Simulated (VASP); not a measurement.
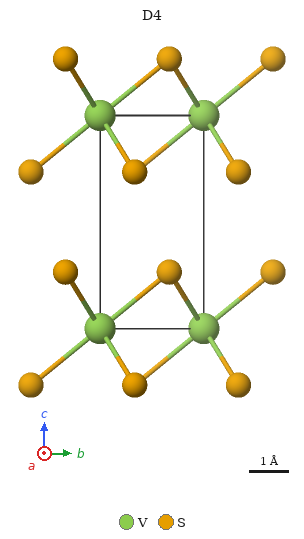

A crystal of VS$_{2}$ (a generated structure, set up in P-3m1), relaxed (cell and atoms) with several dispersion corrections. The picture shows the result with D4. A ball-and-stick model of the cell of the calculation, seen along the a axis.

Computed with VASP 6.6.1: PBEsol, VASP PAW PBE potentials, recommended. (plane-wave cutoff 600 eV; k-point mesh 7 × 7 × 4; occupations fermi-dirac; smearing width 0.05 eV; collinear spin)

```json
{"dispersion correction": "D4", "volume (Å³/atom)": "15.417", "a (Å)": "3.108", "c (Å)": "5.529"}
{"dispersion correction": "none", "volume (Å³/atom)": "16.063", "a (Å)": "3.127", "c (Å)": "5.691"}
{"dispersion correction": "D3(BJ)", "volume (Å³/atom)": "14.851", "a (Å)": "3.090", "c (Å)": "5.389"}
{"dispersion correction": "rVV10", "volume (Å³/atom)": "15.920", "a (Å)": "3.121", "c (Å)": "5.661"}
{"dispersion correction": "D3", "volume (Å³/atom)": "?", "a (Å)": "?", "c (Å)": "?"}
```

> Estimate the missing row from the others, and compare with the calculation.

With D3 the volume falls between D3(BJ) (14.851) and D4 (15.417). The calculation gives 15.383 Å³/atom (a = 3.111 Å, c = 5.505 Å). In order of volume: D3(BJ) < D3 < D4 < rVV10 < none; the spread is 8.2 %.

Time and hardware: 5 timed runs behind this (inputs of 3 atoms) took 10 to 21 min of wall time each (median 16 min), on one MPI rank of Intel Xeon Platinum 8488C (Sapphire Rapids). Among them: PBEsol cell relaxation, 10 min; PBEsol+D4 cell relaxation, 13 min; PBEsol+D3 cell relaxation, 16 min; PBEsol+D3(BJ) cell relaxation, 16 min. Each time covers all that its run computed. The hosts were shared with other jobs.
